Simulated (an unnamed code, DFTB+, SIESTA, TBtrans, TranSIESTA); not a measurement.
# Green-function transport: Ag chain with one O atom in line (relaxed at zero bias, lead layers held)

A study of how the conductance of Ag chain with one O atom in line (relaxed at zero bias, lead layers held) changes with the level of theory. The current runs along the third cell vector; the first and last atoms are layers of the leads.

Main program and level: SIESTA 5.4.2, the unnamed code, TranSIESTA 5.4.2, TBtrans 5.4.2 and DFTB+ 25.1 with libNEGF; PBE, numerical atomic orbitals (DZP), PseudoDojo norm-conserving files converted to PSML; other levels are named step by step, in the first sound run; inputs show where later runs differ.

## (1) Set-up

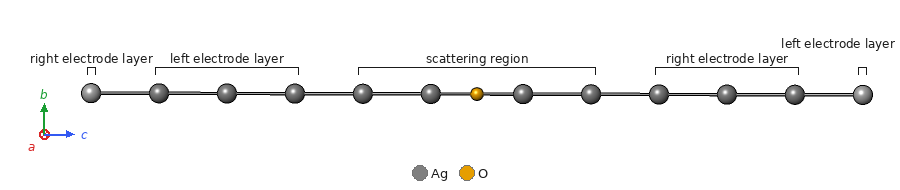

Start, viewed from the side, with the c axis across the page; silver grey, oxygen orange. Some periodic images of atoms are drawn too.

The cell holds 11 atoms: 10 Ag and 1 O. Its edges and angles: a = 9.000 Å, b = 9.000 Å, c = 27.548 Å, α = 90.0°, β = 90.0°, γ = 90.0°. Regions: left electrode layer, 3 atoms (3 Ag); scattering region, 5 atoms (4 Ag and 1 O); right electrode layer, 3 atoms (3 Ag). Vacuum lies along a and b. The structure's axis is c.

As a file:

```cif
data_structure
_symmetry_space_group_name_H-M 'P 1'
_symmetry_Int_Tables_number 1
_cell_length_a 9.0000
_cell_length_b 9.0000
_cell_length_c 27.5482
_cell_angle_alpha 90.000
_cell_angle_beta 90.000
_cell_angle_gamma 90.000
_cell_volume 2231.40
loop_
_atom_site_label
_atom_site_type_symbol
_atom_site_fract_x
_atom_site_fract_y
_atom_site_fract_z
_atom_site_occupancy
Ag1 Ag 0.50000 0.50000 0.04828 1
Ag2 Ag 0.50000 0.50000 0.14484 1
Ag3 Ag 0.50000 0.50000 0.24140 1
Ag4 Ag 0.50000 0.50000 0.33795 1
Ag5 Ag 0.50000 0.50000 0.43451 1
O6 O 0.50000 0.50000 0.50000 1
Ag7 Ag 0.50000 0.50000 0.56549 1
Ag8 Ag 0.50000 0.50000 0.66205 1
Ag9 Ag 0.50000 0.50000 0.75860 1
Ag10 Ag 0.50000 0.50000 0.85516 1
Ag11 Ag 0.50000 0.50000 0.95172 1
```

## (2) Relaxation with the leads held

The cell was put together by a script, and a conductance hangs on how the channel binds, so the channel relaxes first, in a cell of fixed length. The input lists the atoms that are held; the electrode layers are among them, since they must match the electrode run.

RELAX.fdf

```
SystemLabel RELAX
NumberOfAtoms 11
NumberOfSpecies 2
%block ChemicalSpeciesLabel
  1 47 Ag
  2 8 O
%endblock ChemicalSpeciesLabel
LatticeConstant 1.0 Ang
%block LatticeVectors
  9.000000 0.000000 0.000000
  0.000000 9.000000 0.000000
  0.000000 0.000000 27.548200
%endblock LatticeVectors
AtomicCoordinatesFormat Ang
%block AtomicCoordinatesAndAtomicSpecies
  4.500000 4.500000 1.330000 1
  4.500000 4.500000 3.990000 1
  4.500000 4.500000 6.650000 1
  4.500000 4.500000 9.310000 1
  4.500000 4.500000 11.970000 1
  4.500000 4.500000 13.774100 2
  4.500000 4.500000 15.578200 1
  4.500000 4.500000 18.238200 1
  4.500000 4.500000 20.898200 1
  4.500000 4.500000 23.558200 1
  4.500000 4.500000 26.218200 1
%endblock AtomicCoordinatesAndAtomicSpecies
XC.Functional GGA
XC.Authors PBE
PAO.BasisSize DZP
PAO.EnergyShift 0.01 Ry
PAO.SplitNorm 0.15
Mesh.Cutoff 300 Ry
ElectronicTemperature 800 K
Spin non-polarized
MaxSCFIterations 100
SCF.MustConverge false
SCF.DM.Tolerance 0.0002
SCF.H.Tolerance 0.002 eV
SCF.Mixer.Method Pulay
SCF.Mixer.Weight 0.1
SCF.Mixer.History 10
WriteMullikenPop 1
%block kgrid.MonkhorstPack
  1 0 0 0.0
  0 1 0 0.0
  0 0 4 0.0
%endblock kgrid.MonkhorstPack
MD.TypeOfRun Broyden
MD.Steps 40
MD.MaxForceTol 0.05 eV/Ang
MD.MaxDispl 0.15 Ang
Geometry.Must.Converge false
WriteForces true
WriteMDXmol true
%block Geometry.Constraints
  atom [1 -- 3]
  atom [9 -- 11]
%endblock Geometry.Constraints
```

Launch:

```bash
OMP_NUM_THREADS=1 mpirun -n 2 siesta RELAX.fdf > relax.out
```

Output:

```text
[set-up: chosen lines alone; mixer, timer, moment and ruler lines and repeats of a warning are left out throughout]
                           *  WELCOME TO SIESTA  *
reinit: Reading from file RELAX.fdf
reinit: System Label: RELAX
Semicore shell(s) with  8 electrons included in the valence for Ag
%block PAO.Basis                 # Define Basis set
# WARNING: This information might be incomplete!
Ag                    5                    # Species label, number of l-shells
 n=4   0   1                         # n, l, Nzeta
   2.481
   1.000
 n=5   0   2                         # n, l, Nzeta
   6.899      5.057
   1.000      1.000
 n=4   1   1                         # n, l, Nzeta
   2.799
   1.000
 n=5   1   1                         # n, l, Nzeta
   6.899
   1.000
 n=4   2   2                         # n, l, Nzeta
   4.369      2.859
   1.000      1.000
O                     2                    # Species label, number of l-shells
 n=2   0   2                         # n, l, Nzeta
   3.532      2.299
   1.000      1.000
 n=2   1   2 P   1                   # n, l, Nzeta, Polarization, NzetaPol
   4.300      2.782
   1.000      1.000
%endblock PAO.Basis
siesta: System type = chain
initatomlists: Number of atoms, orbitals, and projectors:     11   203   193
redata: Spin configuration                          = none
redata: Mesh Cutoff                                 =   300.0000 Ry
redata: Max. number of SCF Iter                     =      100
Total number of electrons:   196.000000
siesta: k-grid: Number of k-points = 3
  [ 1 -- 3 ]
  [ 9 -- 11 ]
                        Begin Broyden opt. move =      0
Attempting to read DM from file... Failed...
InitMesh: MESH = 96 x 96 x 288 = 2654208
InitMesh: Mesh cutoff (required, used) =   300.000   302.065 Ry
[...]
iscf     Eharris(eV)        E_KS(eV)     FreeEng(eV)     dDmax    Ef(eV) dHmax(eV)
   scf:    1   -42388.847089   -42527.491003   -42527.776292  1.697588 -2.016772 31.567416
   scf:    2   -42472.704093   -42537.501333   -42537.820836  1.115196 -2.812102 32.877957
   scf:    3   -42588.851106   -42580.228140   -42580.468426  0.459745 -3.326965 10.179934
   scf:    4   -42589.945064   -42589.181862   -42589.423669  0.355931 -3.707582 10.059323
   scf:    5   -42595.588185   -42593.325790   -42593.523532  0.185597 -4.024652  3.325639
   scf:    6   -42593.590635   -42593.732961   -42593.920138  0.147877 -4.309046  1.916351
   scf:    7   -42591.400401   -42593.140012   -42593.263723  0.096471 -4.374955  5.741877
   scf:    8   -42594.151278   -42593.775540   -42593.935910  0.045321 -4.301278  2.328482
   scf:    9   -42591.766712   -42593.359546   -42593.583613  0.152516 -4.224921  4.562519
   scf:   10   -42593.288666   -42593.825618   -42593.998872  0.111639 -4.332099  1.997115
   scf:   11   -42593.697030   -42593.866707   -42594.066900  0.056865 -4.290860  1.104891
   scf:   12   -42593.871859   -42593.899269   -42594.086687  0.027172 -4.309169  0.537885
[... 105 or more further cycles, with the geometry moves between them ...]
   scf:   11   -42594.529920   -42594.529939   -42594.741316  0.000065 -4.318298  0.001114
SCF Convergence by DM+H criterion
max |DM_out - DM_in|         :     0.0000653664
max |H_out - H_in|      (eV) :     0.0011137017
SCF cycle converged after 11 iterations
[...]
siesta: E_KS(eV) =           -42594.5299
[...]
Max    0.075674    constrained
[...]
Begin Broyden opt. move =      7
[...]
InitMesh: MESH = 96 x 96 x 288 = 2654208
InitMesh: Mesh cutoff (required, used) =   300.000   302.065 Ry
[...]
iscf     Eharris(eV)        E_KS(eV)     FreeEng(eV)     dDmax    Ef(eV) dHmax(eV)
   scf:    1   -42594.419917   -42594.509322   -42594.726317  0.018766 -4.309747  0.795675
   scf:    2   -42577.240235   -42588.941937   -42589.001313  0.250014 -4.476692 15.621577
   scf:    3   -42595.147316   -42594.519482   -42594.723661  0.214052 -4.326548  0.911976
   scf:    4   -42594.528662   -42594.531131   -42594.741511  0.016730 -4.318731  0.105110
   scf:    5   -42594.526380   -42594.529330   -42594.741344  0.004685 -4.316730  0.134213
   scf:    6   -42594.531920   -42594.531284   -42594.741459  0.005306 -4.319199  0.113938
   scf:    7   -42594.530773   -42594.531064   -42594.741675  0.001199 -4.318670  0.055506
   scf:    8   -42594.529769   -42594.530491   -42594.741726  0.001719 -4.317908  0.027413
   scf:    9   -42594.531030   -42594.530775   -42594.741741  0.000825 -4.318322  0.010042
   scf:   10   -42594.530526   -42594.530654   -42594.741742  0.000352 -4.318168  0.006204
mix: Pulay -- inversion failed, > SVD [rank/size] 4 / 9
   scf:   11   -42594.530727   -42594.530690   -42594.741743  0.000101 -4.318217  0.001318
SCF Convergence by DM+H criterion
max |DM_out - DM_in|         :     0.0001013556
max |H_out - H_in|      (eV) :     0.0013184040
SCF cycle converged after 11 iterations
[...]
siesta: E_KS(eV) =           -42594.5307
[...]
Max    0.012583    constrained
[...]
outcoor: Relaxed atomic coordinates (Ang):
[...]
siesta: Final energy (eV):
siesta:  Band Struct. =   -6146.770962
siesta:       Kinetic =   14827.042581
siesta:       Hartree =   32087.526415
siesta:         Edftu =       0.000000
siesta:       Eso     =       0.000000
siesta:    Ext. field =       0.000000
siesta:         Exch. =   -6075.238846
siesta:         Corr. =    -342.044498
siesta:     Bulk bias =       0.000000
siesta:   Exch.-corr. =   -6417.283344
siesta:  Ion-electron =  -79747.390941
siesta:       Ion-ion =   -3344.425401
siesta:       Ekinion =       0.000000
siesta: D3 dispersion =       0.000000
siesta:         Total =  -42594.530690
siesta:         Fermi =      -4.318217
siesta: Atomic forces (eV/Ang):
siesta:      1   -0.000000    0.000000    0.035142
siesta:      2    0.000000   -0.000000   -0.038686
siesta:      3   -0.000000    0.000000   -0.456687
siesta:      4   -0.000000    0.000000    0.012583
siesta:      5   -0.000000    0.000000    0.004383
siesta:      6    0.000000    0.000000   -0.000001
siesta:      7   -0.000000   -0.000000   -0.004383
siesta:      8   -0.000000   -0.000000   -0.012583
siesta:      9   -0.000000   -0.000000    0.456686
siesta:     10    0.000000    0.000000    0.038686
siesta:     11   -0.000000   -0.000000   -0.035142
siesta: ----------------------------------------
siesta:    Tot   -0.000001   -0.000000   -0.000001
[...]
WARNING: BASIS_ENTHALPY and BASIS_HARRIS_ENTHALPY files are deprecated. They will be removed in future releases.
[...]
Mulliken Atomic Populations:
Atom #   charge [q] valence [e]  Species
     1     0.008075   18.991925  Ag
     2    -0.008328   19.008328  Ag
     3     0.031615   18.968385  Ag
     4    -0.025383   19.025383  Ag
     5     0.223382   18.776618  Ag
     6    -0.458722    6.458722  O
     7     0.223382   18.776618  Ag
     8    -0.025383   19.025383  Ag
     9     0.031615   18.968385  Ag
    10    -0.008328   19.008328  Ag
    11     0.008075   18.991925  Ag
--------------------
 Total     0.000000
[...]
Job completed
Job completed
```

Elapsed: 3.8 min, on 2 MPI ranks of Intel Xeon at 2.70GHz, shared host; peak memory 0.73 GiB.

Step by step:

| step | energy less that of the first step (eV) |
| --- | --- |
| 1 | 0.0000 |
| 2 | -0.4677 |
| 3 | -0.5638 |
| 4 | 0.0437 |
| 5 | -0.6218 |
| 6 | -0.6260 |
| 7 | -0.6281 |

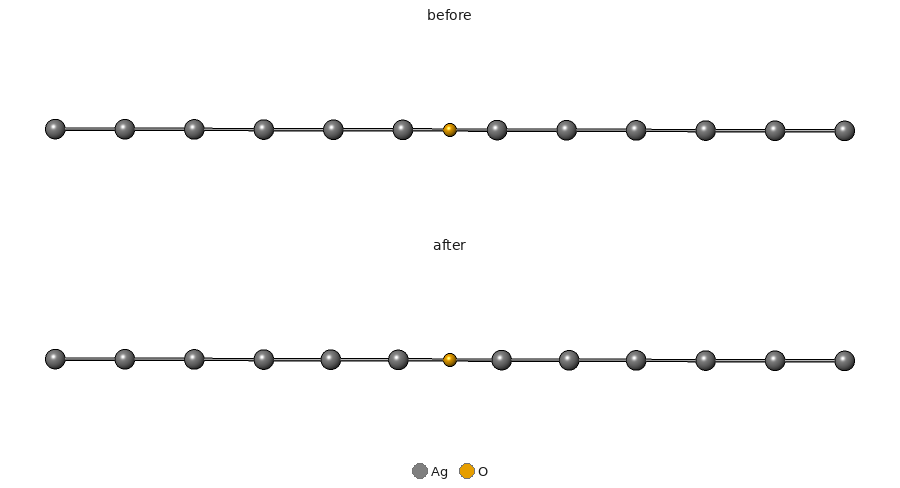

Before and after, at one scale.

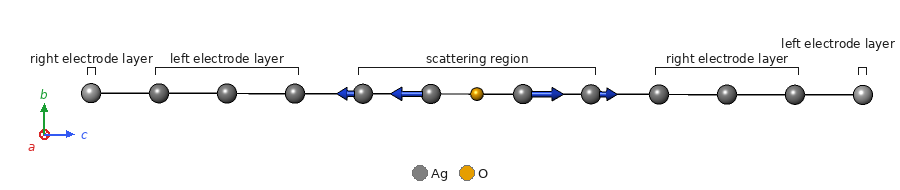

Displacements in the relaxation, exaggerated; the longest in the cell stands for 0.17 Å. Some periodic images of atoms are drawn too.

The atoms that moved most (Å):

| atom | dx | dy | dz | length |
| --- | --- | --- | --- | --- |
| Ag5 | 0.000 | 0.000 | -0.173 | 0.173 |
| Ag7 | 0.000 | 0.000 | 0.173 | 0.173 |
| Ag4 | 0.000 | 0.000 | -0.098 | 0.098 |
| Ag8 | 0.000 | 0.000 | 0.098 | 0.098 |

This step gave:

| Property | Result |
| --- | --- |
| free energy | -42594.7417 eV |
| Fermi energy | -4.318 eV |
| orbitals | 203 |
| largest force component on a free atom | 0.01258 eV/Å |
| geometry steps | 8 |

The path lists 7 of the run's 8 geometries; the energy of the last one is missing from the table. From the first geometry to the last the energy changes by -0.629 eV.

(Continued in part 2 of 6.)

[Logs are printed without paths, hosts, clocks, repeated set-up lines and the standing remarks that a program may print on its own settings, such as how far it seeks lower states.]

[Hosts, paths, dates, database ids (printed as entryN), source tags and the programs' standing remarks are cut or masked in the printed files.]

[The hand estimate by Mott's formula is printed only where it lies within 25 % of the full integral.]
